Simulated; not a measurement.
**AlO6: density, localisation and related maps**

Input

```
crystal:
  lattice:
    - [2.9378317677, 0.0, 0.0]
    - [-1.4689158839, 2.5442369429, 0.0]
    - [0.0, 0.0, 12.3647246425]
  atoms:
    - { symbol: Al, position: [0.0, 0.0, 0.0] }
    - { symbol: O, position: [0.3333333333, 0.6666666667, 0.6174646274], spin: 0.59 }
    - { symbol: O, position: [0.3333333333, 0.6666666667, 0.7145661009], spin: 0.61 }
    - { symbol: O, position: [0.6666666667, 0.3333333333, 0.3825353726], spin: 0.59 }
    - { symbol: O, position: [0.6666666667, 0.3333333333, 0.2854338991], spin: 0.61 }
    - { symbol: O, position: [0.6666666667, 0.3333333333, 0.9287672199], spin: 0.45 }
    - { symbol: O, position: [0.3333333333, 0.6666666667, 0.0712327801], spin: 0.45 }
basis:
  ecutwfc: 420
kpoints:
  mp_grid: { grid: [12, 12, 4] }
hamiltonian:
  xc: pbe
scf:
  occupations: { method: gaussian, width: 0.1 }
output:
  forces: true
  stress: true
  eigenvalues: true
  populations: true
  write_density: true
  write_potential: true
  elf: true
  volumetric_format: npy
magnetization:
  spin_polarized: true
relax:
  adjacent_minimum: "off"
  f_tol: 0.01
  max_steps: 30
  cell: { stress_tol: 0.1, fix: [volume] }
```

Launched as:

```sh
dft run input.yaml --threads 1 --pin off --max-ram 2560MiB --backend cpu --events-out ev --progress --plain --runs-dir out
```

Below, planes, directions and counts refer to the conventional cell (a = 2.96 Å, b = 2.96 Å, c = 12.22 Å, α = 90.00°, β = 90.00°, γ = 120.00°).

The fields are those of the run's last geometry, not of the input's.

Space group P-3m1; a generated structure, not necessarily the stable one; changed on purpose from its base cell (volume × 0.88, shape and atoms relaxed); spin-polarised.

Computed with DFT PBE, scalar-relativistic, plane waves, PAW.

In a PAW calculation such maps are meaningful between the atoms, not at the nuclei.

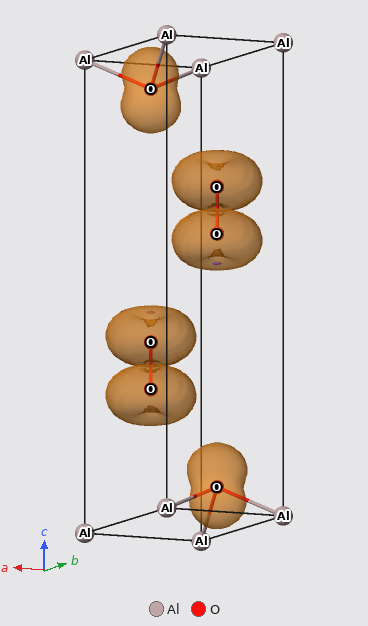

Figure 1. Isosurfaces of the magnetisation density (up minus down) at +0.03 (orange) and −0.03 e/Å³ (purple), seen at an oblique angle. Sticks mark near contacts.

Describe the spin distribution.

The largest spin moments sit on O: +0.5 μB (×4) and +0.4 μB (×2) in one cell of 7 atoms: parallel main moments (a ferromagnetic arrangement) in this solution. The cell of the calculation (7 atoms) carries 4.8 μB of net spin moment.

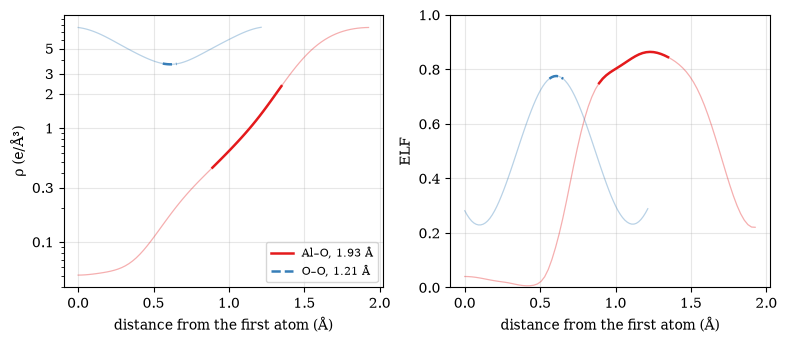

Figure 2. Valence pseudo-density and electron localisation function along straight lines between neighbouring atoms. Thin, pale parts lie inside the atomic spheres.

Compare the contacts.

Al–O (1.93 Å): ρ is about 0.56 e/Å³ halfway; the ELF peaks at about 0.85 in the valence shell of O, 0.7 Å from its nucleus, and is about 0.80 at the midpoint.
O–O (1.21 Å): the density is about 3.6 e/Å³ at the midpoint; the ELF peaks at about 0.80 between the atoms.

Does the calculation give a band gap?

It is gapless in this calculation (a metal or semimetal).

Run time: the PBE fixed-volume relaxation behind this (7 atoms in its input) took 2.6 min of wall time on one thread of Intel Xeon Platinum 8488C (Sapphire Rapids), with a peak memory of 0.61 GiB. The host was shared, and the program was a development build.
